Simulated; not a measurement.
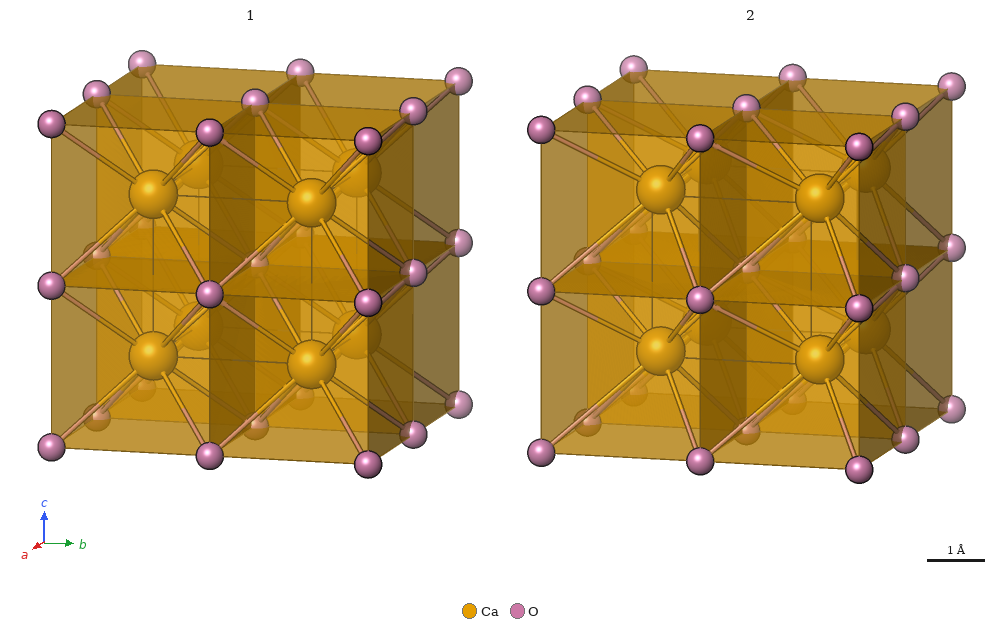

Two geometries of a crystal of CaO (built on the CsCl type): one is the relaxed structure, the other was perturbed away from it. The picture is a polyhedral view of the cell of the calculation, seen slightly off an axis.

Computed with an electronic-structure code, DFT r2SCAN, scalar-relativistic, plane waves, PAW. (plane-wave cutoff 500 eV; k-point mesh 8 × 8 × 8; occupations gaussian; smearing width 0.05 eV; no spin polarisation)

Which is the distorted one, and what does the distortion cost?

Answer. Structure 2 is the perturbed one. The cell is strained by +0.7 % roughly along [2 −3 0], −0.1 % along [1 1 −3], −0.9 % roughly along [2 1 1] (volume −0.3 %) and atoms are displaced by 0.21 Å relative to the cell: Ca 0.21 Å along [1 3 2], O 0.21 Å along [−1 −3 −2]. No relaxation follows. Near-neighbour distances before and after: Ca–O 2.514 → 2.102 to 2.897 Å. The space group (tolerance 0.01 Å) goes from Pm-3m (No. 221) to P1 (No. 1). The energy rises by 99.1 meV per atom. The pressure goes from 0.0 to 9.9 GPa. The principal stresses (compression positive) are 20.0 GPa along [1 1 1], 7.2 GPa along [3 −1 −2], 2.5 GPa roughly along [0 1 −1]. The largest forces, 1.4 eV/Å, act on Ca and O; on the O atom it points along [2 3 3]. The forces point straight back along the displacements (cosine −0.98).

Of two timed runs behind this (r2SCAN single point; inputs of 2 atoms), the shorter took 1.2 s of wall time and the longer 9.5 s, on 2 threads of Arm Neoverse V1. Launch command: `dft run input.yaml --threads 2 --pin off --max-ram 2662MiB --backend cpu --events-out ev --progress --plain --runs-dir out`. The hosts were shared, so the times are rough. The program was a development build.
